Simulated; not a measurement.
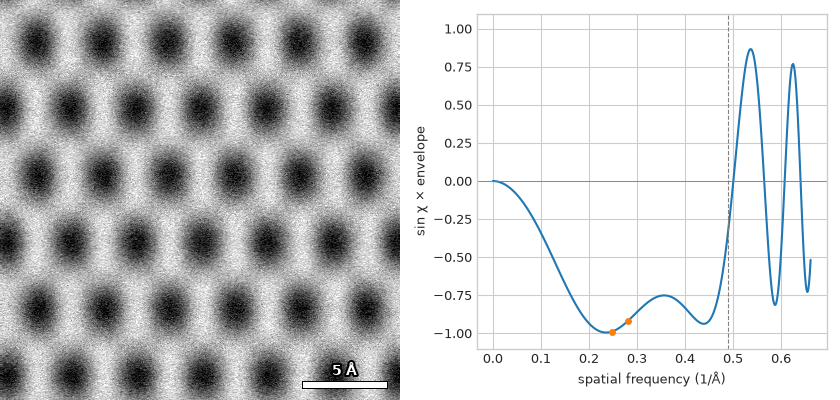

HRTEM-like image of K (P6_3/mmc, No. 194) along [101]. Simulated in the weak-phase-object approximation with neutral-atom potentials: 300 kV, Cs = 1.20 mm, defocus −583 Å (negative is underfocus), defocus spread 30 Å, aperture 0.49 1/Å. Shot noise and a slight drift were added. Structure used: the end point of a relaxation at fixed volume with DFT PBE, spin-orbit coupling, plane waves, PAW; the starting structure was generated, so it need not be a known form of this composition.

The plot gives the contrast transfer function, the aperture (dashed) and the crystal's spatial frequencies that carry visible contrast (dots).

Q: What point resolution do these settings give, and which lattice spacings pass?

A: About 2.0 Å (0.66 |Cs|^(1/4) λ^(3/4) with λ = 0.0197 Å). The spacings that carry visible contrast are {100} at 4.03 Å, {101} at 3.56 Å. Columns 1.34 Å apart are closer than that and merge.

Q: Do the atom columns appear dark or bright, and why?

A: Dark. With positive Cs and underfocus sin χ is negative over the pass band, so the strongest columns (K) come out darker than the background.

The PBE fixed-volume relaxation with spin-orbit coupling behind this (2 atoms in its input) took 39 s (wall time) on 4 threads (processor not recorded). The program was a development build.
